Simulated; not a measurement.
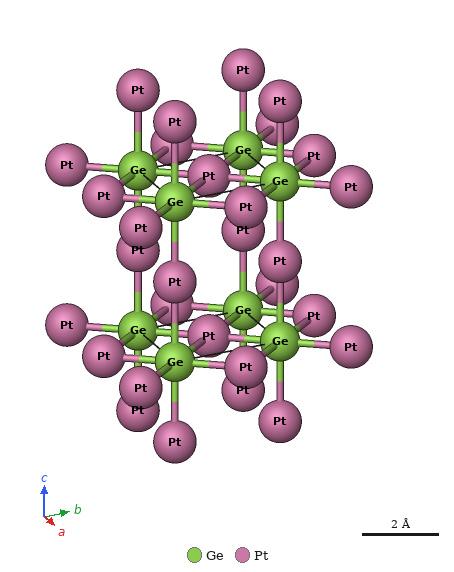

Starting structure of crystalline GePt2 (a generated structure, set up in Cmmm) (coarse preliminary run). Style: ball-and-stick. Shown: the cell of the calculation, slightly off an axis.

All numbers below come from an electronic-structure code, DFT PBE, scalar-relativistic, plane waves, PAW.

The input:
```yaml
crystal:
  lattice:
    - [1.96511363, -2.96149432, 0.0]
    - [1.96511363, 2.96149432, 0.0]
    - [0.0, 0.0, 4.34519667]
  atoms:
    - { symbol: Ge, position: [0.0, 0.0, 0.0] }
    - { symbol: Pt, position: [0.0, 0.0, 0.5] }
    - { symbol: Pt, position: [0.5, 0.5, 0.0] }
basis:
  ecutwfc: 420
kpoints:
  mp_grid: { grid: [6, 6, 4] }
hamiltonian:
  xc: pbe
scf:
  occupations: { method: gaussian, width: 0.1 }
  lower_state_search: "off"
output:
  forces: true
  stress: true
  eigenvalues: true
relax:
  adjacent_minimum: "off"
  f_tol: 0.04
  max_steps: 70
  cell: { stress_tol: 0.4 }
```

Command:
```bash
dft run input.yaml --threads 1 --pin off --max-ram 2560MiB --backend cpu --events-out ev --progress --plain --runs-dir out
```

**Where does the relaxation end?**

Over 9 accepted moves (11 points after the start) the energy falls by 5.125 eV per cell of the calculation. All forces vanish by symmetry, so only the cell relaxes. The pressure goes from 75.58 to 0.12 GPa. At 2 points the geometry stayed and the basis and grid were re-selected for the new cell (energy shift of 0.107 eV per cell of the calculation at most each time). No atom moves by more than 0.005 Å relative to the cell. The volume changes by +15.2 %, with a = b 3.554 → 3.482 Å (−2.0 %), c 4.345 → 4.804 Å (+10.5 %), γ 112.9° → 90.1°. Near-neighbour distances that change, for instance: Ge1–Pt3 2.961 → 2.464 Å, Ge1–Pt3 (another image) 1.965 → 2.461 Å, Ge1–Pt2 2.173 → 2.402 Å. The space group (tolerance 0.01 Å) goes from Cmmm (No. 65) to P4/mmm (No. 123). Cost: 41 s on 1 thread of Intel(R) Xeon(R) Processor @ 2.70GHz, on a shared host, peak memory 0.4 GiB.

The structure at the end:

```xyz
3
Lattice="2.4613 -2.4637 0.0000 2.4613 2.4637 0.0000 0.0000 0.0000 4.8035" Properties=species:S:1:pos:R:3 pbc="T T T"
Ge    0.0000    0.0000    4.8035
Pt    0.0000    0.0000    2.4018
Pt    2.4613    0.0000    4.8035
```

After the run, drawn alike:

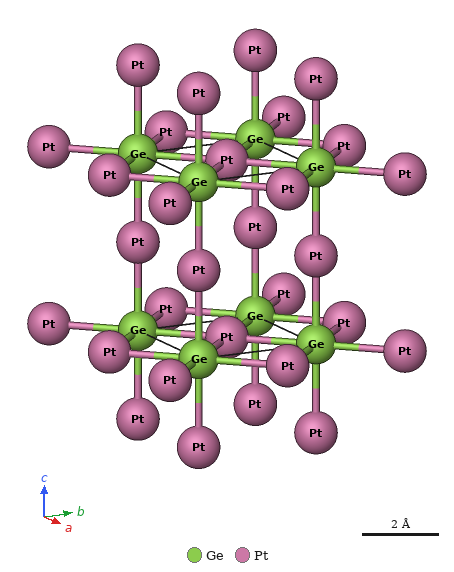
